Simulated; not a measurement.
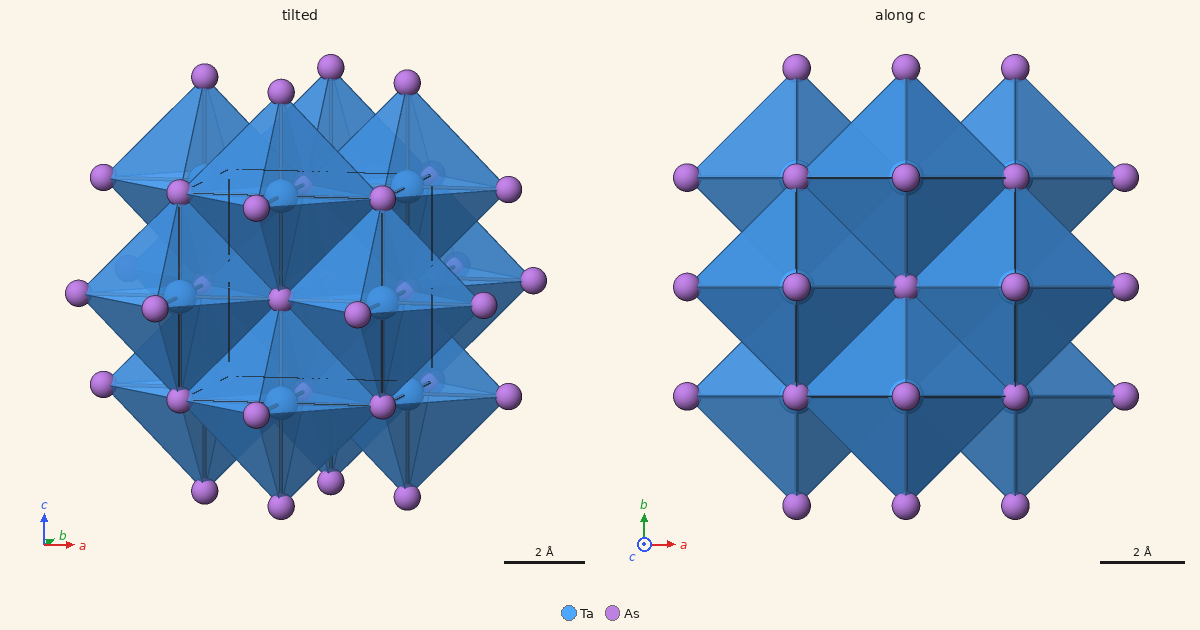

Crystal structure, polyhedral style, seen slightly off an axis and along the c axis. The edges of the conventional unit cell are marked. A few atoms beyond the faces are included. Cell: a = 5.24 Å, b = 5.24 Å, c = 5.24 Å, α = 90.00°, β = 90.00°, γ = 90.00°.

The cell started as a structure type filled with these elements by a generator (whether the compound takes this form wasn't checked). Earlier steps of the study, as a rule a relaxation of our own, may have changed the cell and positions, so they can lie some per cent off the listed ones. It was run through an electronic-structure code as a DFT input.

### Notes on the structure:

Composition: TaAs. The symmetry is that of Fm-3m (No. 225), on a face-centred cubic lattice. It belongs to the family called rock salt (NaCl type). With Z = 4, the cell contains 4 Ta, 4 As. The polyhedra are TaAs6 octahedra; they share corners and edges. Ta bonds to six As in an octahedral arrangement at about 2.6 Å. Each As atom has six Ta in an octahedral arrangement at about 2.6 Å around it. Some metal-metal contacts may not be counted.

The calculation used DFT r2SCAN, scalar-relativistic, plane waves, PAW, with plane-wave cutoff 500 eV, k-points about 0.17 Å⁻¹ apart, Gaussian smearing of 0.05 eV, no spin polarisation.

### How large a gap does the method give, if there is one?

No gap: in this calculation bands cross the Fermi level.

### What charge does Bader's analysis assign to each element?

Ta +1.38 e; As -1.38 e.

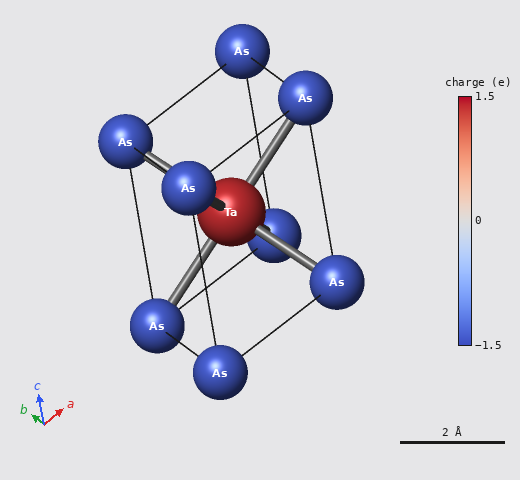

The atoms coloured by those charges. The run's cell of 2 atoms is drawn, so axes and origin can differ from the first picture.

### Do the forces and the stress vanish for this geometry?

Yes. All forces vanish to within 0.01 eV/Å. The pressure is 0.0 GPa, close to zero.

Run time: the r2SCAN single point behind this (2 atoms in its input) took 15 s of wall time on 2 threads of Intel Xeon Platinum 8488C (Sapphire Rapids), with a peak memory of 0.56 GiB. The command was `dft run input.yaml --threads 2 --pin off --max-ram 2662MiB --backend cpu --events-out ev --progress --plain --runs-dir out`. The host was shared with other jobs. The program was a development build.
